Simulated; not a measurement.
**Geometry relaxation of BaIr₂P₂**

- system: BaIr₂P₂ (I4/mmm, 5 atoms in the cell)
- method: DFT PBEsol, scalar-relativistic, plane waves, PAW, no spin polarisation

The structure was built on a prototype by a generator; it need not be a known phase. Figures and captions count atoms from 1; the log counts them from 0 in places.

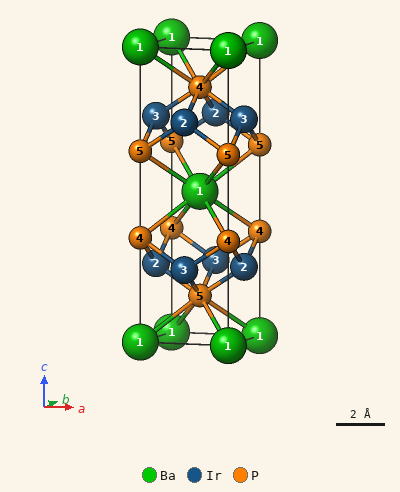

**Figure 1.** The input geometry (ball-and-stick view of the cell 2 times as large as that of the calculation, set on its symmetry axes, seen slightly off an axis; atoms are numbered from 1 in the order of the input).

**Input**
```yaml
crystal:
  lattice:
    - [-1.9679411975, 1.9679411975, 6.259202869]
    - [1.9679411975, -1.9679411975, 6.259202869]
    - [1.9679411975, 1.9679411975, -6.259202869]
  atoms:
    - { symbol: Ba, position: [0.0, 0.0, 0.0] }
    - { symbol: Ir, position: [0.75, 0.25, 0.5] }
    - { symbol: Ir, position: [0.25, 0.75, 0.5] }
    - { symbol: P, position: [0.3531353789, 0.3531353789, 0.0] }
    - { symbol: P, position: [0.6468646211, 0.6468646211, 0.0] }
basis:
  ecutwfc: 420
kpoints:
  mp_grid: { grid: [12, 12, 12] }
hamiltonian:
  xc: pbesol
scf:
  occupations: { method: gaussian, width: 0.1 }
output:
  forces: true
  stress: true
  eigenvalues: true
relax:
  adjacent_minimum: "off"
  f_tol: 0.005
  max_steps: 80
  cell: { stress_tol: 0.05 }
```

Run as:
```bash
dft run input.yaml --threads 2 --pin off --max-ram 5632MiB --backend cpu --events-out ev --progress --plain --runs-dir out
```

**Output**
```
basis.fft_grid_basis auto: the FFT boxes are laid along the combinations [[1, 0, 1], [0, 1, 1], [0, 0, 1]] of the cell's own vectors, 3.936, 3.936 and 6.850 Å long. The dense box has 27×27×48 points. Along the cell's own vectors, as sized, it would have 48×48×48, 3.16 times as many. Of the 16 symmetry operations that the crystal satisfies within crystal.symmetry.tolerance (time reversal apart; of a slab, those that keep its plane) the dense box along the cell's own vectors carries 16, and the one as laid loses 12 of those. basis.fft_grid_basis: typed keeps the cell's own vectors: state it where this run's energies or levels are differenced outside the engine with another run's, or held beside a run that keeps those vectors.
Engine: dft, aarch64-unknown-linux-gnu
Pseudopotentials: kind: paw
Pseudopotential: Ba, paw, valence charge 10, recommended cutoff 420 eV (normal), Ba.paw
Pseudopotential: Ir, paw, valence charge 17, recommended cutoff 420 eV (normal), Ir.paw
Pseudopotential: P, paw, valence charge 5, recommended cutoff 420 eV (normal), P.paw
Functional definition: PBEsol
  exchange = pbesol_x
  correlation = pbesol_c
Crystal: 5 atoms, lattice volume = 96.962 Å³
Basis set: ecut = 420 eV, 1897 PW (Γ), FFT grids on a1+a3, a2+a3, a3, exchange–correlation on 54×54×96 points (8 copies of the dense FFT grid, shifted against one another)
Bands: 33, of which v1, the nominal top of the filled ones, is band 27 counted from 1 (26 counted from 0)
Symmetry: 16 space group operations
Space group: I4/mmm (ITA 139), of the structure as read, at distance tolerance 4.6e-5 Å
k-points: 163 of 1728
Non-local potential: Ba, projectors of the file, l = 0: 3, l = 1: 2, l = 2: 2, l = 3: 2
Non-local potential: Ir, projectors of the file, l = 0: 3, l = 1: 2, l = 2: 2, l = 3: 1
Non-local potential: P, projectors of the file, l = 0: 2, l = 1: 2, l = 2: 2
PAW form: soft (Blöchl's): semilocal exchange-correlation on the pseudo side does not see the compensation charge
PAW frozen core: Ba, regenerated for the run's functional, and the local potential with it (the file was generated under x = pbe(κ = 0.804, μ = 0.2195149727645171), c = pbe(β = 0.06672455060314922))
PAW frozen core: Ir, regenerated for the run's functional, and the local potential with it (the file was generated under x = pbe(κ = 0.804, μ = 0.2195149727645171), c = pbe(β = 0.06672455060314922))
PAW frozen core: P, regenerated for the run's functional, and the local potential with it (the file was generated under x = pbe(κ = 0.804, μ = 0.2195149727645171), c = pbe(β = 0.06672455060314922))
PAW one-centre angular grid: Ba, 194 points (default); XC on 64 Gauss nodes
PAW one-centre angular grid: Ir, 590 points (default); XC on 64 Gauss nodes
PAW one-centre angular grid: P, 110 points (default); XC on 64 Gauss nodes
Initial density: superposition of atomic densities (neutral atoms: chi_scale 0, normalization atom), corrected by the library's trained network
Initial wavefunctions: pseudopotential atomic-orbital guess
Functional: x = pbesol(κ = 0.804, μ = 0.12345679012345678), c = pbesol(β = 0.046)
SCF iter   1: F=—  HF=-30945.251543 eV  |F-HF|=—  |Δ(HF+E_count)|=         —  Δρ=3.35e-3  dr2=9.55e-3  ethr=1.77e-3  ⟨swp⟩=7.6  Hψ=25396  notcnv=0
preconditioner: auto → Kerker (q_TF=auto, 2.475 Å⁻¹)  [metal: Δε(μ)=0.015 eV  Ē_g=8.768 eV  σ=0.100 eV  W_gap=0.08  n_scr=32 (ndim 8)  ℏωp=22.6 eV  f_vac=0.000  D(μ)=2.67/eV (n_scr^D=20)]
SCF iter   2: F=—  HF=-30945.250086 eV  |F-HF|=—  |Δ(HF+E_count)|=   1.46e-3  Δρ=1.99e-3  dr2=3.76e-3  ethr=1.77e-5  ⟨swp⟩=2.1  Hψ=10916  notcnv=0
SCF iter   3: F=—  HF=-30945.249375 eV  |F-HF|=—  |Δ(HF+E_count)|=   7.12e-4  Δρ=3.95e-4  dr2=1.52e-4  ethr=6.96e-6  ⟨swp⟩=2.0  Hψ=7599  notcnv=0
SCF iter   4: F=—  HF=-30945.249348 eV  |F-HF|=—  |Δ(HF+E_count)|=   2.66e-5  Δρ=1.53e-4  dr2=1.78e-5  ethr=2.82e-7  ⟨swp⟩=2.0  Hψ=9484  notcnv=0
SCF iter   5: F=—  HF=-30945.249358 eV  |F-HF|=—  |Δ(HF+E_count)|=   1.01e-5  Δρ=3.23e-5  dr2=2.58e-6  ethr=3.30e-8  ⟨swp⟩=2.1  Hψ=8248  notcnv=0
SCF iter   6: F=—  HF=-30945.249358 eV  |F-HF|=—  |Δ(HF+E_count)|=   1.01e-7  Δρ=1.42e-5  dr2=5.52e-7  ethr=4.79e-9  ⟨swp⟩=2.0  Hψ=8196  notcnv=0
SCF iter   7: F=-30945.249358 eV  HF=-30945.249358 eV  |F-HF|=6.48e-8  |Δ(HF+E_count)|=   8.32e-8  Δρ=5.28e-6  dr2=7.36e-8  ethr=1.85e-10  ⟨swp⟩=9.4  Hψ=29380  notcnv=0
SCF 1 converged in 7 iterations: F = -30945.249358 eV  dr2 = 7.36e-8
  greatest PAW one-centre occupation: 1.000 electrons in one spin orbital (limit 2), on the Ir atom at site 2 (counted from 0), in its partial waves of l = 0
relax step   1: F+E_penalty+E_count = -30945.24935781 eV  Δ(F+E_penalty+E_count) = +0.000e0 eV  max|allowed force component| = 1.646e-2 eV/Å  Δτ_max = 0.0000 Å  P = -0.051 GPa  Ω = 96.962 Å³  (7 SCF iters, dr2 threshold 1.00e-7 eV, accepted)
Initial density: handed on by an earlier stage of this run
Initial wavefunctions: those handed on with the density
iter 1 solved again at ethr=7.32e-9 eV; its pass at ethr=3.10e-3 eV (dr2=3.95e-6 eV) is discarded
SCF iter   1: F=—  HF=-30945.249359 eV  |F-HF|=—  |Δ(HF+E_count)|=         —  Δρ=6.33e-5  dr2=5.42e-6  ethr=7.32e-9  ⟨swp⟩=3.0  Hψ=27979  notcnv=0
preconditioner: auto → Kerker (q_TF=auto, 2.475 Å⁻¹)  [metal: Δε(μ)=0.011 eV  Ē_g=8.773 eV  σ=0.100 eV  W_gap=0.06  n_scr=32 (ndim 8)  ℏωp=22.6 eV  f_vac=0.000  D(μ)=2.65/eV (n_scr^D=20)]
SCF iter   2: F=—  HF=-30945.249369 eV  |F-HF|=—  |Δ(HF+E_count)|=   1.02e-5  Δρ=3.28e-5  dr2=1.72e-6  ethr=7.32e-9  ⟨swp⟩=1.5  Hψ=6017  notcnv=0
SCF iter   3: F=—  HF=-30945.249369 eV  |F-HF|=—  |Δ(HF+E_count)|=   4.09e-7  Δρ=4.88e-6  dr2=8.98e-8  ethr=3.19e-9  ⟨swp⟩=2.3  Hψ=8217  notcnv=0
iter 4 did not close the SCF: its close was put off for the readings that it lacked (scf_convergence_deferred on its scf_iter line)
SCF iter   4: F=-30945.249369 eV  HF=-30945.249369 eV  |F-HF|=2.80e-9  |Δ(HF+E_count)|=   2.01e-8  Δρ=1.50e-6  dr2=4.32e-9  ethr=1.66e-10  ⟨swp⟩=2.0  Hψ=8703  notcnv=0
iter 5 did not close the SCF: its close was put off for the readings that it lacked (scf_convergence_deferred on its scf_iter line)
SCF iter   5: F=-30945.249369 eV  HF=-30945.249369 eV  |F-HF|=1.09e-10  |Δ(HF+E_count)|=  8.73e-10  Δρ=3.26e-7  dr2=2.07e-10  ethr=8.00e-12  ⟨swp⟩=2.0  Hψ=8691  notcnv=0
SCF iter   6: F=-30945.249369 eV  HF=-30945.249369 eV  |F-HF|=1.09e-11  |Δ(HF+E_count)|=  1.09e-11  Δρ=7.06e-8  dr2=7.47e-12  ethr=1.00e-12  ⟨swp⟩=4.2  Hψ=19942  notcnv=0
SCF 2 converged in 6 iterations: F = -30945.249369 eV  dr2 = 7.47e-12
relax step   2: F+E_penalty+E_count = -30945.24936881 eV  Δ(F+E_penalty+E_count) = -1.101e-5 eV  max|allowed force component| = 4.980e-3 eV/Å  Δτ_max = 0.0009 Å  P = -0.012 GPa  Ω = 96.962 Å³  energy of the carried Pulay correction = +1.617e-8 eV  (6 SCF iters, dr2 threshold 1.69e-8 eV, accepted)
Initial wavefunctions: pseudopotential atomic-orbital guess (no wavefunctions were taken with the density)
iter 1 solved again at ethr=5.67e-7 eV; its pass at ethr=3.10e-3 eV (dr2=3.06e-4 eV) is discarded
SCF iter   1: F=—  HF=-30945.249359 eV  |F-HF|=—  |Δ(HF+E_count)|=         —  Δρ=5.22e-7  dr2=1.98e-10  ethr=5.67e-7  ⟨swp⟩=3.7  Hψ=41456  notcnv=0
eigensolver tolerance schedule: the retry pair's looser diagonalisation over-reported the residual by 1543902.42 of it (diagonalisation noise at an unbounded share of the residual, at the tolerance the schedule requests for it); recorded, not acted on — ethr = c·dr2/N_el stays at c = 1.0e-1
preconditioner: auto → Kerker (q_TF=auto, 2.475 Å⁻¹)  [metal: Δε(μ)=0.012 eV  Ē_g=8.773 eV  σ=0.100 eV  W_gap=0.07  n_scr=32 (ndim 8)  ℏωp=22.6 eV  f_vac=0.000  D(μ)=2.65/eV (n_scr^D=20)]
SCF iter   2: F=—  HF=-30945.249369 eV  |F-HF|=—  |Δ(HF+E_count)|=   9.53e-6  Δρ=2.81e-7  dr2=3.29e-11  ethr=1.00e-12  ⟨swp⟩=5.4  Hψ=20390  notcnv=0
iter 3 did not close the SCF: its close was put off for the readings that it lacked (scf_convergence_deferred on its scf_iter line)
SCF iter   3: F=-30945.249369 eV  HF=-30945.249369 eV  |F-HF|=3.64e-12  |Δ(HF+E_count)|=  1.46e-11  Δρ=1.90e-7  dr2=1.60e-11  ethr=1.00e-12  ⟨swp⟩=1.1  Hψ=5390  notcnv=0
iter 4 did not close the SCF: its close was put off for the readings that it lacked (scf_convergence_deferred on its scf_iter line)
SCF iter   4: F=-30945.249369 eV  HF=-30945.249369 eV  |F-HF|=7.28e-12  |Δ(HF+E_count)|=  1.09e-11  Δρ=1.90e-8  dr2=4.02e-13  ethr=1.00e-12  ⟨swp⟩=1.1  Hψ=5402  notcnv=0
iter 5 did not close the SCF: its close was put off for the readings that it lacked (scf_convergence_deferred on its scf_iter line)
SCF iter   5: F=-30945.249369 eV  HF=-30945.249369 eV  |F-HF|=3.64e-12  |Δ(HF+E_count)|=  3.64e-12  Δρ=5.83e-9  dr2=3.67e-14  ethr=1.00e-12  ⟨swp⟩=1.1  Hψ=5434  notcnv=0
iter 6 did not close the SCF: its close was put off for the readings that it lacked (scf_convergence_deferred on its scf_iter line)
SCF iter   6: F=-30945.249369 eV  HF=-30945.249369 eV  |F-HF|=7.28e-12  |Δ(HF+E_count)|=  3.64e-12  Δρ=4.30e-9  dr2=2.38e-14  ethr=1.00e-12  ⟨swp⟩=1.2  Hψ=5416  notcnv=0
SCF iter   7: F=-30945.249369 eV  HF=-30945.249369 eV  |F-HF|=1.09e-11  |Δ(HF+E_count)|=  1.09e-11  Δρ=2.95e-9  dr2=9.31e-15  ethr=1.00e-12  ⟨swp⟩=5.9  Hψ=19989  notcnv=0
SCF 3 converged in 7 iterations: F = -30945.249369 eV  dr2 = 9.31e-15
relax step   3: F+E_penalty+E_count = -30945.24936888 eV  Δ(F+E_penalty+E_count) = -6.572e-8 eV  max|allowed force component| = 4.979e-3 eV/Å  Δτ_max = 0.0000 Å  P = -0.012 GPa  Ω = 96.962 Å³  stress off target by 2.21e-2 GPa  SCF on the basis re-selected at this cell (its energy is not comparable with the rows above)  (7 SCF iters)
```

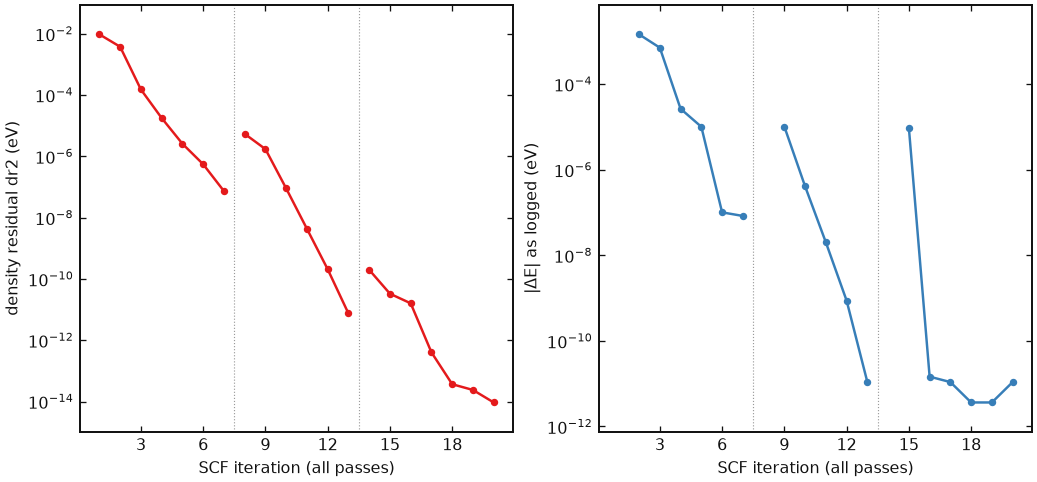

**Figure 2.** Convergence of the self-consistent field: density residual dr2 and size of the energy change against the SCF iteration. The dotted lines part the SCF passes of the relaxation: geometry steps, rejected trials and re-solves on a re-selected basis. The passes take 7, 6 and 7 iterations.

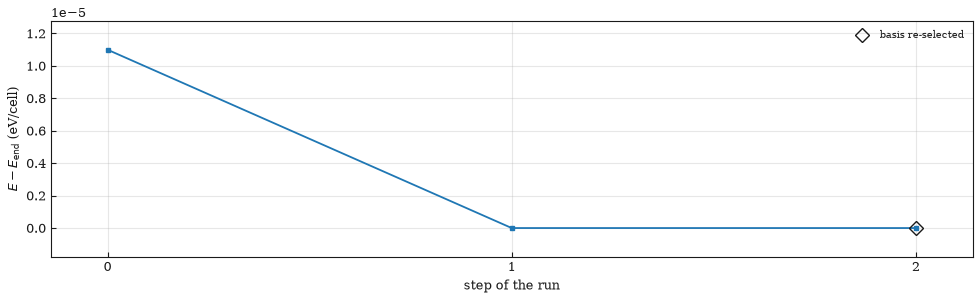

**Figure 3.** Progress of the relaxation, step by step (the first geometry is step 0 here and step 1 in the log). The atoms keep their places relative to the cell (all moves are under 0.005 Å). The space group stays I4/mmm (No. 139). The energy falls by next to nothing (0.0 meV per cell of the calculation) in 1 geometry step. The largest force component goes from 0.016 to 0.005 eV/Å. Pressure: −0.05 GPa at the start and −0.01 GPa at the end. A last SCF at the same geometry on a re-selected plane-wave basis shifts the energy by next to nothing (0.0 meV per cell of the calculation). (Atoms are counted from 1 in the order of the input.)

```
basis re-selected at this cell: Δ(F+E_penalty+E_count) = -6.572e-8 eV, ΔP = +0.000 GPa vs the last step (what re-selecting the basis moved, of the pressure what is left beyond the Pulay correction that the steps carried, after the strain that the cell walked since its last selection, with what the two solves' SCF thresholds leave and, on support functions, any second-order correction that the steps lacked; it is no measure of the basis error at this ecutwfc). This SCF's stress stands 2.21e-2 GPa from its target on what of the cell is left free (relax.cell.stress_tol is 5.00e-2 GPa) and its largest allowed force component is 4.98e-3 eV/Å (relax.f_tol is 5.00e-3 eV/Å): within both
SCF converged after 7 iterations
Free energy (F): -30945.249369 eV
Harris-Foulkes:  -30945.249369 eV  (|F-HF|=1.09e-11)
Internal energy: -30945.236103 eV  (E = F + TS)
E sigma→0 (E₀):  -30945.242736 eV
Entropy (-TS):   -0.013266 eV (-2.653 meV/atom)
Fermi energy:    14.878352 eV
--- Per-component energies (eV) ---
  E_band       = -458.332092
  E_kinetic    = 1567.145348
  E_local      = -5435.155193  (includes V_loc(G=0)·N_el)
  E_nonlocal   = 276.869754
  E_hartree    = 2258.980436
  E_xc         = -826.469477
  E_vxc        = -862.519217  (∫ρ·V_xc dr)
  E_paw        = -24427.073808  (= ΣΔE_a)
  E_vpaw       = -522.633784  (= ΣTr[D̂ρ^β])
  E_aug_tail   = 0.000126  (compensation charges beyond the density's cutoff)
  E_ewald      = -4360.307484
  E_core_change = 0.774195  (= ΣΔE_core)
  E_smearing   = -0.013266  (= −TS)
  E_closure    = 0.000000  (closes the sum)
  Σ components = -30945.249369   (vs F -30945.249369, Δ=0.00e0)
--- Forces (eV/Å), atoms counted from 1 ---
  atom   1  Ba     0.00000000     0.00000000     0.00000000
  atom   2  Ir    -0.00000000     0.00000000     0.00000000
  atom   3  Ir     0.00000000     0.00000000     0.00000000
  atom   4  P      0.00000000     0.00000000     0.00497879
  atom   5  P      0.00000000    -0.00000000    -0.00497879
  max |Σ_I F_I| component: 2.60e-18 eV/Å
--- Stress (GPa, compression-positive) ---
       -0.022145       0.000000       0.000000
        0.000000      -0.022145      -0.000000
        0.000000       0.000000       0.007038
  P = ⅓ Tr σ = -0.0124 GPa (-0.124 kbar)
--- Band table (eV; the first three rows and the last of 163) ---
  k-point 0: bands = ["-78.0084", "-77.9763", "-35.1465", "-35.1465", "-34.8415", "-34.8415", "-34.7734", "-34.7023", "-13.0973", "1.1852", "1.2170", "1.9341", "1.9341", "3.2245", "7.6647", "8.4620", "8.4620", "8.5372", "8.9131", "10.5727", "10.5727", "11.9942", "12.2838", "13.6073", "13.8522", "13.8522", "14.9249", "15.5405", "16.4828", "16.6455", "17.3546", "17.3546", "18.7481"]
  k-point 1: bands = ["-78.0074", "-77.9774", "-35.1493", "-35.1244", "-34.8652", "-34.8395", "-34.7710", "-34.7046", "-13.0876", "1.2092", "1.2305", "1.8808", "2.0068", "3.2235", "7.7985", "8.2717", "8.5728", "8.7614", "8.8897", "10.2606", "10.6468", "12.0015", "12.3420", "13.3825", "13.5537", "13.5642", "14.9871", "15.5247", "16.4927", "16.6950", "17.1455", "17.5345", "18.9971"]
  k-point 2: bands = ["-78.0044", "-77.9803", "-35.1569", "-35.0639", "-34.9295", "-34.8339", "-34.7643", "-34.7109", "-13.0613", "1.1607", "1.3525", "1.7395", "2.2571", "3.2177", "7.6557", "8.5066", "8.8864", "8.9237", "9.1635", "9.4779", "10.7298", "11.9301", "12.3741", "12.8722", "12.8992", "12.9936", "15.0854", "15.6007", "15.8054", "16.7493", "17.6258", "17.9782", "19.0693"]
  k-point 162: bands = ["-78.0084", "-77.9763", "-35.1465", "-35.1465", "-34.8415", "-34.8415", "-34.7734", "-34.7023", "-13.0957", "0.4338", "1.9439", "1.9439", "2.5686", "2.7215", "7.7793", "8.3222", "8.3222", "8.5168", "8.5385", "10.6486", "10.6486", "11.7292", "13.3380", "13.6292", "13.8829", "14.2232", "14.2232", "15.5405", "16.0109", "17.2880", "17.2880", "18.5885", "18.8557"]
--- Relaxed structure (2 steps of the walk, 2 accepted, 1 SCFs on fresh bases) ---
  F+E_penalty+E_count = -30945.24936888 eV   max|allowed force component| = 4.979e-3 eV/Å   (the final SCF, on the basis selected at the relaxed cell)
  cell:  # Å, volume = 96.9623 Å³
    - [-1.9681458516551946, 1.9681458516551946, 6.257896399978099]
    - [1.9681458516551946, -1.9681458516551946, 6.257896399978099]
    - [1.9681458516551946, 1.9681458516551946, -6.257896399978099]
  atoms:
    - { symbol: Ba, position: [1.7321729222985275e-21, 1.7321729222985038e-21, -2.14080164524178e-35] }
    - { symbol: Ir, position: [0.75, 0.25, 0.5] }
    - { symbol: Ir, position: [0.25, 0.75, 0.5] }
    - { symbol: P, position: [0.3530600612016675, 0.3530600612016675, 6.398253239723378e-35] }
    - { symbol: P, position: [0.6469399387983324, 0.6469399387983324, 1.1998910076931858e-34] }
```

**Trajectory as extended XYZ (Å, eV, eV/Å), 3 frames, from step=1 to step=3**
```
5
Lattice="-1.9679 1.9679 6.2592 1.9679 -1.9679 6.2592 1.9679 1.9679 -6.2592" Properties=species:S:1:pos:R:3:forces:R:3 step=1 energy=-30945.24936 pressure_GPa=-0.05
Ba    0.0000    0.0000    0.0000    0.0000   0.0000   0.0000
Ir    0.0000    1.9679    3.1296    0.0000   0.0000   0.0000
Ir    1.9679    0.0000    3.1296    0.0000   0.0000   0.0000
P     0.0000    0.0000    4.4207    0.0000   0.0000  -0.0165
P     0.0000    0.0000    8.0977    0.0000   0.0000   0.0165
5
Lattice="-1.9681 1.9681 6.2579 1.9681 -1.9681 6.2579 1.9681 1.9681 -6.2579" Properties=species:S:1:pos:R:3:forces:R:3 step=2 energy=-30945.24937 pressure_GPa=-0.01
Ba    0.0000    0.0000    0.0000    0.0000   0.0000   0.0000
Ir    0.0000    1.9681    3.1289    0.0000   0.0000   0.0000
Ir    1.9681    0.0000    3.1289    0.0000   0.0000   0.0000
P     0.0000    0.0000    4.4188    0.0000   0.0000   0.0050
P     0.0000    0.0000    8.0970    0.0000   0.0000  -0.0050
5
Lattice="-1.9681 1.9681 6.2579 1.9681 -1.9681 6.2579 1.9681 1.9681 -6.2579" Properties=species:S:1:pos:R:3:forces:R:3 step=3 energy=-30945.24937 pressure_GPa=-0.01
Ba    0.0000    0.0000    0.0000    0.0000   0.0000   0.0000
Ir    0.0000    1.9681    3.1289    0.0000   0.0000   0.0000
Ir    1.9681    0.0000    3.1289    0.0000   0.0000   0.0000
P     0.0000    0.0000    4.4188    0.0000   0.0000   0.0050
P     0.0000    0.0000    8.0970    0.0000   0.0000  -0.0050
```

**Summary**

```tsv
quantity	value
outcome	converged
space group (tolerance 0.01 Å)	I4/mmm (139)
electrons treated	54
free energy	−30945.2494 eV
Fermi energy	14.878 eV
gap on the k-point mesh	none (metallic)
pressure	−0.01 GPa
final volume	96.96 Å³
largest force (length of the vector) at the end	0.005 eV/Å
final cell	a = 6.849 Å, b = 6.849 Å, c = 6.849 Å, α = 146.60°, β = 146.60°, γ = 47.96°
hardware	2 threads of Arm Neoverse V2, 24 GiB of memory available, shared host
wall time	44 s (CPU time 87 s)
peak memory	0.64 GiB
```

**Notes**

Spin–orbit coupling is left out, which matters for Ir.
